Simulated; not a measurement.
# Single-point calculation of Ba8Zr8O23H (charge +1)

- system: Ba8Zr8O23H (defect cell, 40 atoms in the cell, total charge +1)
- method: DFT, HSE06, PAW, plane waves (unnamed code)

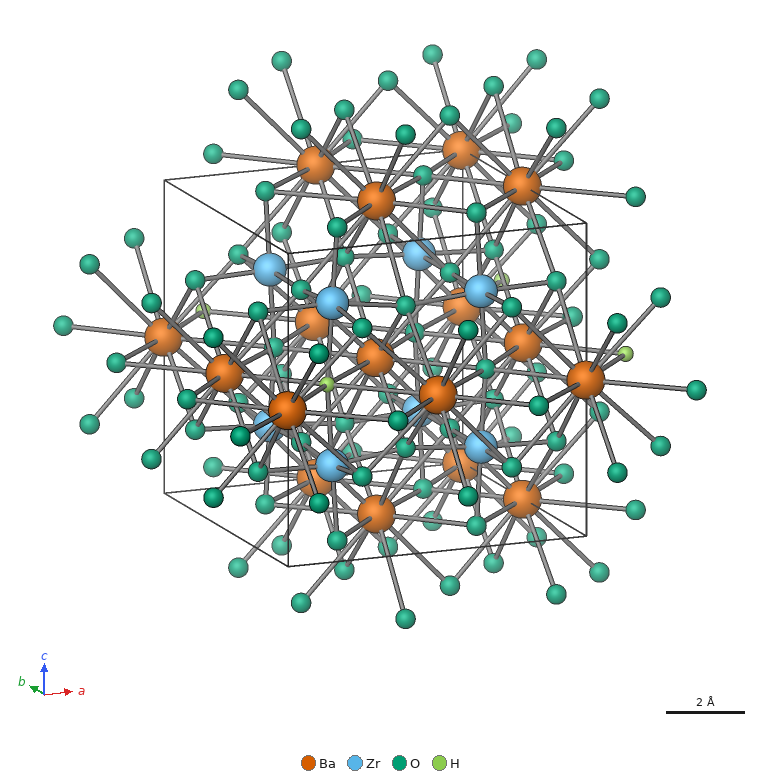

*The input geometry (ball-and-stick view of the cell of the calculation, seen slightly off an axis; bonded neighbours outside the cell are drawn too).*

## Results in brief

- outcome: converged
- electrons treated: 314
- free energy: −94271.0390 eV
- Fermi energy: 11.343 eV
- largest force (length of the vector): 0.069 eV/Å
- hardware: 8 threads of Arm Neoverse-V1, 18 GiB of memory available, shared host
- wall time: 2 min (CPU time 15 min)
- peak memory: 2.6 GiB

The k-point mesh may be coarse for a cell of this size, so the results may not be converged.

## The input
```yaml
crystal:
  lattice:
    - [8.361961, 0.000000, 0.000000]
    - [0.000000, 8.361961, 0.000000]
    - [0.000000, 0.000000, 8.361961]
  atoms:
    - { symbol: Ba, position: [0.994604, 0.994921, 0.999406] }
    - { symbol: Ba, position: [0.996918, 0.997058, 0.499327] }
    - { symbol: Ba, position: [0.994848, 0.504787, 0.000025] }
    - { symbol: Ba, position: [0.996851, 0.502979, 0.499586] }
    - { symbol: Ba, position: [0.505967, 0.994376, 0.999974] }
    - { symbol: Ba, position: [0.501984, 0.997386, 0.499652] }
    - { symbol: Ba, position: [0.506522, 0.506126, 0.999767] }
    - { symbol: Ba, position: [0.502313, 0.502957, 0.500446] }
    - { symbol: Zr, position: [0.251161, 0.249726, 0.240826] }
    - { symbol: Zr, position: [0.251462, 0.250008, 0.758776] }
    - { symbol: Zr, position: [0.250057, 0.749986, 0.251277] }
    - { symbol: Zr, position: [0.249983, 0.750267, 0.748363] }
    - { symbol: Zr, position: [0.749664, 0.250114, 0.251230] }
    - { symbol: Zr, position: [0.749966, 0.250053, 0.748299] }
    - { symbol: Zr, position: [0.749977, 0.750140, 0.250214] }
    - { symbol: Zr, position: [0.750045, 0.750203, 0.749325] }
    - { symbol: O, position: [0.267045, 0.246599, 0.999819] }
    - { symbol: O, position: [0.236759, 0.753051, 0.999797] }
    - { symbol: O, position: [0.263864, 0.747136, 0.499858] }
    - { symbol: O, position: [0.736340, 0.252935, 0.999832] }
    - { symbol: O, position: [0.764792, 0.247224, 0.499768] }
    - { symbol: O, position: [0.763297, 0.747204, 0.999805] }
    - { symbol: O, position: [0.737768, 0.753038, 0.499768] }
    - { symbol: O, position: [0.003129, 0.250334, 0.244354] }
    - { symbol: O, position: [0.003066, 0.250171, 0.755092] }
    - { symbol: O, position: [0.000074, 0.749971, 0.261375] }
    - { symbol: O, position: [0.000113, 0.750422, 0.738249] }
    - { symbol: O, position: [0.497468, 0.250429, 0.272856] }
    - { symbol: O, position: [0.497425, 0.250224, 0.726146] }
    - { symbol: O, position: [0.499885, 0.750201, 0.234287] }
    - { symbol: O, position: [0.500049, 0.750241, 0.765148] }
    - { symbol: O, position: [0.249799, 0.002948, 0.262972] }
    - { symbol: O, position: [0.249757, 0.002894, 0.737235] }
    - { symbol: O, position: [0.250112, 0.497328, 0.256351] }
    - { symbol: O, position: [0.249817, 0.497262, 0.743234] }
    - { symbol: O, position: [0.750013, 0.000140, 0.244481] }
    - { symbol: O, position: [0.749893, 0.000292, 0.755319] }
    - { symbol: O, position: [0.749644, 0.500045, 0.250630] }
    - { symbol: O, position: [0.750130, 0.500122, 0.748991] }
    - { symbol: H, position: [0.236341, 0.253126, 0.499828] }
  symmetry: { detect: false }
kpoints:
  mp_grid: { grid: [1, 1, 1], shift: [0.25, 0.25, 0.25] }
hamiltonian:
  xc: hse06
total_charge: 1
scf:
  occupations: { method: fermi_dirac, width: 0.01 }
output:
  forces: true
  eigenvalues: true
  populations: true
  charged_corrections: { epsilon: 40 }
  eigenstates: { kpoints: [[0.25, 0.25, 0.25]], e_range: [-6.0, 6.0], localisation: true }
```

Run as:
```bash
dft run in.yaml --threads 8 --pin off --max-ram 17100MiB --runs-dir r --events-out ev --progress --plain
```

## What the program printed
```
Pseudopotentials: kind: paw
Functional definition: HSE06
  parameter a = 0.25
  parameter omega = 0.11/bohr
  exchange = pbe_x - a*pbe_x_sr(omega) + a*exact_x_sr(omega)
  correlation = pbe_c
Crystal: 40 atoms, lattice volume = 584.688 Å³
Basis set: ecut = 420 eV, 11459 PW (Γ), exchange–correlation on 120×120×120 points (8 copies of the dense FFT grid, shifted against one another)
Bands: 197, of which v1, the nominal top of the filled ones, is band 157 counted from 1 (156 counted from 0)
Symmetry: 1 space group operations
k-points: 1
Non-local potential: Ba, projectors of the file, l = 0: 3, l = 1: 2, l = 2: 2, l = 3: 2
Non-local potential: Zr, projectors of the file, l = 0: 3, l = 1: 2, l = 2: 2, l = 3: 2
Non-local potential: O, projectors of the file, l = 0: 2, l = 1: 2, l = 2: 1
Non-local potential: H, projectors of the file, l = 0: 2, l = 1: 1
PAW form: soft (Blöchl's): semilocal exchange-correlation on the pseudo side does not see the compensation charge
PAW frozen core: Ba, regenerated for the run's functional, and the local potential with it (the file was generated under x = pbe(κ = 0.804, μ = 0.2195149727645171), c = pbe(β = 0.06672455060314922))
PAW frozen core: Zr, regenerated for the run's functional, and the local potential with it (the file was generated under x = pbe(κ = 0.804, μ = 0.2195149727645171), c = pbe(β = 0.06672455060314922))
PAW frozen core: O, regenerated for the run's functional, and the local potential with it (the file was generated under x = pbe(κ = 0.804, μ = 0.2195149727645171), c = pbe(β = 0.06672455060314922))
PAW one-centre angular grid: Ba, 194 points (default); XC on 64 Gauss nodes
PAW one-centre angular grid: Zr, 590 points (default); XC on 64 Gauss nodes
PAW one-centre angular grid: O, 110 points (default); XC on 96 Gauss nodes
PAW one-centre angular grid: H, 110 points (default); XC on 64 Gauss nodes
Initial density: superposition of atomic densities (neutral atoms scaled as one to the charged cell's electrons: chi_scale 0, normalization atom), corrected by the library's trained network
Initial wavefunctions: pseudopotential atomic-orbital guess
Functional: x = pbe(κ = 0.804, μ = 0.2195149727645171), c = pbe(β = 0.06672455060314922), warm-up for x = pbe(κ = 0.804, μ = 0.2195149727645171) + 0.25 (exact − pbe) at short range (hse, ω = 0.20786987370883472 Å⁻¹), c = pbe(β = 0.06672455060314922); HSE06 as pw.x's `hse` composes it (authors' and Libxc's form: `xc: wpbeh`)
SCF iter   1: F=—  HF=-94216.182978 eV  |F-HF|=—  |Δ(HF+E_count)|=         —  Δρ=5.24e-3  dr2=1.31e-1  ethr=1.77e-3  ⟨swp⟩=15.0  Hψ=1048  notcnv=0
preconditioner: auto → none  [insulator: Δε(μ)=4.023 eV  Ē_g=16.143 eV  σ=0.010 eV  W_gap=1.00  n_scr=146 (ndim 8)  ℏωp=26.5 eV  f_vac=0.000  D(μ)=0.00/eV (n_scr^D=0)]
iter 2 solved again at ethr=1.35e-6 eV; its pass at ethr=4.18e-5 eV (dr2=4.25e-3 eV) is discarded
SCF iter   2: F=—  HF=-94216.161491 eV  |F-HF|=—  |Δ(HF+E_count)|=   2.15e-2  Δρ=1.10e-3  dr2=4.45e-3  ethr=1.35e-6  ⟨swp⟩=5.0  Hψ=1131  notcnv=0  defer=1
SCF iter   3: F=-94216.162590 eV  HF=-94216.162033 eV  |F-HF|=5.57e-4  |Δ(HF+E_count)|=   5.42e-4  Δρ=4.79e-4  dr2=6.44e-4  ethr=1.35e-6  ⟨swp⟩=6.0  Hψ=514  notcnv=0
SCF 1 stopped early in 3 iterations: F = -94216.162590 eV  dr2 = 6.44e-4
  greatest PAW one-centre occupation: 0.995 electrons in one spin orbital (limit 2), on the Zr atom at site 8 (counted from 0), in its partial waves of l = 0
Initial density: handed on by an earlier stage of this run
Initial wavefunctions: those handed on with the density
Functional: x = pbe(κ = 0.804, μ = 0.2195149727645171) + 0.25 (exact − pbe) at short range (hse, ω = 0.20786987370883472 Å⁻¹), c = pbe(β = 0.06672455060314922); HSE06 as pw.x's `hse` composes it (authors' and Libxc's form: `xc: wpbeh`)
Exchange kernel: α = 0.2500, screened, ω = 0.2079 Å⁻¹, Wigner–Seitz truncation, v(0) = 806.2910 eV·Å³, q-mesh 1×1×1, nearest image of the exchange supercell L = 8.36 Å, pair-density grid 45×45×45, without the augmentation charges, whose exchange is taken in its separable form (sized by the pseudopotential files, 60×60×60 at the most)
Frozen-core exchange: fock
SCF iter   1: F=—  HF=-94271.257023 eV  |F-HF|=—  |Δ(HF+E_count)|=         —  Δρ=1.08e-2  dr2=1.12e0  ethr=2.05e-6  ⟨swp⟩=11.0  Hψ=1157  notcnv=0
preconditioner: auto → none  [insulator: Δε(μ)=5.810 eV  Ē_g=18.498 eV  σ=0.010 eV  W_gap=1.00  n_scr=146 (ndim 8)  ℏωp=26.5 eV  f_vac=0.000  D(μ)=0.00/eV (n_scr^D=0)]
SCF iter   2: F=—  HF=-94270.978154 eV  |F-HF|=—  |Δ(HF+E_count)|=   2.79e-1  Δρ=9.31e-3  dr2=3.75e-1  ethr=2.05e-6  ⟨swp⟩=7.0  Hψ=984  notcnv=0  defer=2
SCF iter   3: F=—  HF=-94270.899877 eV  |F-HF|=—  |Δ(HF+E_count)|=   7.83e-2  Δρ=2.30e-3  dr2=3.83e-2  ethr=2.05e-6  ⟨swp⟩=6.0  Hψ=801  notcnv=0
SCF iter   4: F=—  HF=-94271.045827 eV  |F-HF|=—  |Δ(HF+E_count)|=   1.46e-1  Δρ=1.64e-3  dr2=2.12e-2  ethr=2.05e-6  ⟨swp⟩=5.0  Hψ=712  notcnv=0
SCF iter   5: F=—  HF=-94271.039413 eV  |F-HF|=—  |Δ(HF+E_count)|=   6.41e-3  Δρ=3.43e-4  dr2=6.85e-4  ethr=2.05e-6  ⟨swp⟩=4.0  Hψ=573  notcnv=0
SCF iter   6: F=—  HF=-94271.041016 eV  |F-HF|=—  |Δ(HF+E_count)|=   1.60e-3  Δρ=2.21e-4  dr2=3.17e-4  ethr=1.73e-7  ⟨swp⟩=5.0  Hψ=616  notcnv=0
SCF iter   7: F=-94271.040916 eV  HF=-94271.040941 eV  |F-HF|=2.48e-5  |Δ(HF+E_count)|=   7.49e-5  Δρ=7.36e-5  dr2=3.82e-5  ethr=9.90e-8  ⟨swp⟩=4.0  Hψ=431  notcnv=0
SCF 2 stopped early in 7 iterations: F = -94271.040916 eV  dr2 = 3.82e-5
  Residual-converged pass: ⟨swp⟩=4.0  Hψ=668  notcnv=0  max |occ|·‖R‖ = 5.7e-6 eV (tolerance 6.7e-6 eV)  dr2=4.19e-5  dr2_onsite=1.91e-6  max |Δocc| = 0.0e0
  greatest PAW one-centre occupation: 0.993 electrons in one spin orbital (limit 2), on the Zr atom at site 8 (counted from 0), in its partial waves of l = 0
hybrid outer 1: dexx = +1.638e-1 eV, tail = 2.40e-4 eV
SCF iter   1: F=—  HF=-94271.038962 eV  |F-HF|=—  |Δ(HF+E_count)|=         —  Δρ=3.65e-5  dr2=6.72e-6  ethr=3.82e-7  ⟨swp⟩=7.0  Hψ=481  notcnv=0
preconditioner: auto → none  [insulator: Δε(μ)=5.513 eV  Ē_g=14.142 eV  σ=0.010 eV  W_gap=1.00  n_scr=146 (ndim 8)  ℏωp=23.5 eV  f_vac=0.000  D(μ)=0.00/eV (n_scr^D=0)]
SCF iter   2: F=—  HF=-94271.038969 eV  |F-HF|=—  |Δ(HF+E_count)|=   6.70e-6  Δρ=2.04e-5  dr2=2.03e-6  ethr=1.87e-9  ⟨swp⟩=5.0  Hψ=609  notcnv=0
SCF iter   3: F=—  HF=-94271.038973 eV  |F-HF|=—  |Δ(HF+E_count)|=   4.37e-6  Δρ=1.69e-5  dr2=1.56e-6  ethr=4.66e-10  ⟨swp⟩=6.0  Hψ=549  notcnv=0
SCF iter   4: F=—  HF=-94271.038973 eV  |F-HF|=—  |Δ(HF+E_count)|=   3.48e-7  Δρ=5.61e-6  dr2=2.09e-7  ethr=4.66e-10  ⟨swp⟩=4.0  Hψ=427  notcnv=0
SCF iter   5: F=—  HF=-94271.038973 eV  |F-HF|=—  |Δ(HF+E_count)|=   4.08e-8  Δρ=1.69e-6  dr2=1.07e-8  ethr=5.55e-11  ⟨swp⟩=4.0  Hψ=485  notcnv=0
SCF iter   6: F=—  HF=-94271.038973 eV  |F-HF|=—  |Δ(HF+E_count)|=   6.17e-8  Δρ=1.50e-6  dr2=1.21e-8  ethr=5.68e-12 (applied; sched 2.00e-12)  ⟨swp⟩=7.0  Hψ=621  notcnv=0
SCF iter   7: F=-94271.038973 eV  HF=-94271.038973 eV  |F-HF|=1.09e-9  |Δ(HF+E_count)|=   2.90e-9  Δρ=4.18e-7  dr2=1.56e-9  ethr=3.85e-12 (applied; sched 2.00e-12)  ⟨swp⟩=3.0  Hψ=421  notcnv=0
SCF 3 converged in 7 iterations: F = -94271.038973 eV  dr2 = 1.56e-9
  Residual-converged pass: ⟨swp⟩=3.0  Hψ=455  notcnv=0  max |occ|·‖R‖ = 1.0e-6 eV (tolerance 1.6e-6 eV)  dr2=1.49e-9  dr2_onsite=3.83e-11  max |Δocc| = 0.0e0
```

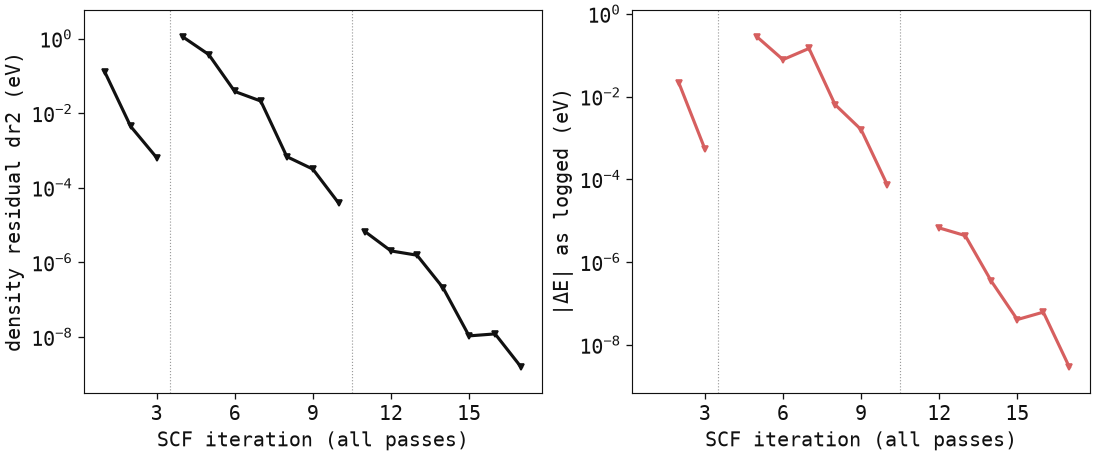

*Convergence of the self-consistent field: density residual dr2 and size of the energy change against the SCF iteration. The run starts with a semilocal functional; after that each stretch between dotted lines is one SCF of the hybrid functional between two exact rebuilds of the exchange operator by the outer loop. Early passes are stopped at a loose threshold.*

The passes take 3, 7 and 7 iterations.

```
hybrid outer 2: dexx = +4.810e-6 eV, tail = 1.99e-8 eV, Δε = 2.38e-3 eV (about 2.75e-5 eV left of the loop's levels), ΔF = 8.99e-3 eV/Å (tail 4.63e-4)
NSCF: frozen V_eff on 1 k-points
hybrid SCF converged: 2 outer / 14 inner (+3 warm-up), last move |dexx| = 4.81e-6 eV, tail = 1.99e-8 eV
Stability not checked: this state was not tested for a lower state beside it, because the functional holds exact exchange (a hybrid, or Hartree-Fock), whose exchange loop this test does not read (fock_operator; see scf.lower_state_search)
Free energy (F): -94271.038973 eV
Harris-Foulkes:  -94271.038973 eV  (|F-HF|=1.09e-9)
Internal energy: -94271.038973 eV  (E = F + TS)
E sigma→0 (E₀):  -94271.038973 eV
Fermi energy:    11.343423 eV
--- Per-component energies (eV) ---
  E_band       = -1320.174321
  E_kinetic    = 8112.199037
  E_local      = -15351.330304  (includes V_loc(G=0)·N_el)
  E_nonlocal   = 2119.719038
  E_hartree    = 5464.947624
  E_xc         = -3512.508317
  E_vxc        = -3852.140814  (∫ρ·V_xc dr)
  E_exx        = -854.901018  (= α·E_x^exact, valence–valence)
  E_paw        = -69123.284621  (= ΣΔE_a)
  E_vpaw       = -1568.768751  (= ΣTr[D̂ρ^β])
  E_aug_tail   = 0.054956  (compensation charges beyond the density's cutoff)
  E_ewald      = -21120.983578
  E_core_change = -4.951789  (= ΣΔE_core)
  E_smearing   = -0.000000  (= −TS)
  E_closure    = -0.000001  (closes the sum)
  E_deformation_potential = 20.601082  (in the stress; not in F)
  Σ components = -94271.038973   (vs F -94271.038973, Δ=0.00e0)
--- Forces (eV/Å), atoms counted from 1 ---
  atom   1  Ba     0.01209097     0.01349235     0.00141383
  atom   2  Ba     0.00010586    -0.00007819     0.00787557
  atom   3  Ba     0.01255168    -0.01086226    -0.00235896
  atom   4  Ba     0.00160238     0.00117010     0.00495113
  atom   5  Ba    -0.00329224     0.00288465    -0.00250539
  atom   6  Ba     0.00561375    -0.00735832     0.00228095
  atom   7  Ba    -0.01693183    -0.01263859     0.00251228
  atom   8  Ba     0.00323759     0.00731140    -0.00732331
  atom   9  Zr     0.01161249     0.00999185    -0.06558570
  atom  10  Zr    -0.00704488    -0.00638821     0.06479295
  atom  11  Zr     0.00347894    -0.00178035     0.01519356
  atom  12  Zr     0.00143255     0.00044479    -0.01637031
  atom  13  Zr     0.00036671     0.00011703     0.01113741
  atom  14  Zr     0.00384794    -0.00115907    -0.01294219
  atom  15  Zr    -0.00186527    -0.00112598    -0.00402872
  atom  16  Zr     0.00122003     0.00138396     0.00492448
  atom  17  O     -0.03740226     0.00706732    -0.00094092
  atom  18  O      0.02523270    -0.00340233     0.00146736
  atom  19  O     -0.02670896     0.00353554    -0.00057111
  atom  20  O      0.02114665    -0.00134231    -0.00253077
  atom  21  O     -0.02408835     0.00220200     0.00032170
  atom  22  O     -0.02858896     0.00483291     0.00071541
  atom  23  O      0.02626343    -0.00537015     0.00054961
  atom  24  O      0.03889532    -0.00097214     0.00079058
  atom  25  O      0.04548144    -0.00002905     0.00135201
  atom  26  O      0.00512935     0.00195368    -0.02092727
  atom  27  O      0.00278151    -0.00115391     0.01948626
  atom  28  O     -0.04103253    -0.00613202    -0.05181448
  atom  29  O     -0.03969553     0.00029322     0.05696977
  atom  30  O     -0.00236683     0.00167927     0.03659017
  atom  31  O     -0.00586313    -0.00094928    -0.03534901
  atom  32  O      0.00071558     0.04311655    -0.03909629
  atom  33  O      0.00298067     0.04752456     0.03351349
  atom  34  O     -0.00290062    -0.04643202    -0.02299730
  atom  35  O      0.00243491    -0.04220092     0.02207200
  atom  36  O     -0.00064129     0.00916558     0.01703595
  atom  37  O      0.00084506     0.00540169    -0.01880913
  atom  38  O      0.00319025    -0.00455622     0.00162021
  atom  39  O     -0.00310293    -0.00734448    -0.00262803
  atom  40  H      0.00921388    -0.00227044    -0.00077739
  max |Σ_I F_I| component: 5.40e-5 eV/Å
--- Charged-cell corrections in eV (Makov–Payne, q = +1.000 e, ε = 40.000) ---
  F (periodic)     = -94271.038973  (uncorrected; the corrections below are reported, never added to it)
  E_corr1          = +0.061074  (monopole, q²α_M/2εL)
  F Makov-Payne    = -94270.977899  (F + E_corr1; no measured alignment; for a localised charge, not one spread in a band: unchecked)
--- Band table (eV) ---
  k-point 0: bands = ["-41.2162", "-41.2124", "-41.0161", "-41.0142", "-41.0127", "-41.0107", "-40.9454", "-40.9420", "-18.3483", "-18.2328", "-18.2264", "-18.1977", "-18.1907", "-18.1166", "-18.1043", "-18.0803", "-18.0766", "-18.0732", "-18.0559", "-18.0414", "-18.0312", "-17.9349", "-17.8904", "-17.8863", "-17.8790", "-17.8700", "-17.8484", "-17.8353", "-17.8268", "-17.8200", "-17.8131", "-17.8061", "-17.5569", "-17.5505", "-17.5302", "-17.5248", "-17.4612", "-17.4482", "-17.3964", "-17.3794",
      "-9.1434", "-9.0829", "-9.0596", "-9.0463", "-8.9354", "-8.8717", "-8.8631", "-8.7773", "-8.7338", "-8.7163", "-8.7059", "-8.6704", "-8.1052", "-8.0710", "-8.0598", "-8.0581", "-8.0477", "-8.0249", "-8.0043", "-7.9845", "-7.9748", "-7.9711", "-7.9306", "-2.1949", "-2.1773", "-2.0211", "-1.9652", "-1.9022", "-1.8809", "-1.8715", "-1.8526", "-1.8444", "-1.8085", "-1.7817", "-1.7680", "-1.7468", "-1.7293", "-1.7152", "-1.6910", "-1.6622",
      "-1.6012", "-1.5864", "-1.5687", "-1.5513", "-1.5407", "-1.5057", "-1.4919", "4.9377", "5.0804", "5.0928", "5.1120", "5.1257", "5.1432", "5.1669", "5.1776", "5.1823", "5.1945", "5.2125", "5.2671", "5.3125", "5.3433", "5.3870", "5.8055", "5.9462", "6.0126", "6.1471", "6.2008", "6.2671", "6.3214", "6.3557", "6.4026", "6.4568", "6.4880", "6.5005", "6.5605", "6.5634", "6.6104", "6.6396", "6.6693", "6.7629",
      "6.7907", "6.7946", "6.8290", "6.8709", "6.9490", "6.9807", "7.0939", "7.1446", "7.2411", "7.3360", "7.3759", "7.4831", "7.5393", "7.6414", "7.6921", "7.7079", "7.7609", "7.7984", "7.8056", "7.8170", "7.8361", "7.8674", "7.8765", "7.8936", "7.9127", "7.9459", "7.9531", "7.9818", "8.0111", "8.1203", "8.1534", "8.2993", "8.4752", "8.4972", "8.5255", "8.5820", "8.5835", "14.0973", "14.1368", "14.2533",
      "14.4104", "14.4275", "14.5080", "15.0354", "15.0958", "15.6088", "15.6759", "15.7566", "15.7889", "15.8429", "15.8723", "15.9084", "15.9268", "15.9414", "15.9571", "15.9926", "16.0141", "16.2864", "16.3951", "16.4535", "16.5449", "16.5702", "16.5873", "16.6413", "16.8764", "16.9359", "17.1444", "17.2589", "17.2779", "17.3284", "17.3990", "17.4871", "17.5278", "17.6099", "17.6506", "17.7137", "17.9275"]
--- Löwdin populations: 40 sites ---
  site symbol       q [e]
     0     Ba      8.1888
     1     Ba      8.1977
     2     Ba      8.1896
     3     Ba      8.2011
     4     Ba      8.1891
     5     Ba      8.1979
     6     Ba      8.1883
     7     Ba      8.1959
     8     Zr     10.6603
     9     Zr     10.6604
    10     Zr     10.5959
    11     Zr     10.5959
    12     Zr     10.5961
    13     Zr     10.5960
    14     Zr     10.6207
    15     Zr     10.6205
    16      O      6.8326
    17      O      6.9400
    18      O      6.9153
    19      O      6.9403
    20      O      6.9159
    21      O      6.9437
    22      O      6.9308
    23      O      6.9234
    24      O      6.9206
    25      O      6.9319
    26      O      6.9310
    27      O      6.9226
    28      O      6.9255
    29      O      6.9348
    30      O      6.9354
    31      O      6.9221
    32      O      6.9192
    33      O      6.9180
    34      O      6.9205
    35      O      6.9306
    36      O      6.9299
    37      O      6.9298
    38      O      6.9304
    39      H      1.4534
  spilling = 0.008944 (of n_electrons = 314.000000)
```
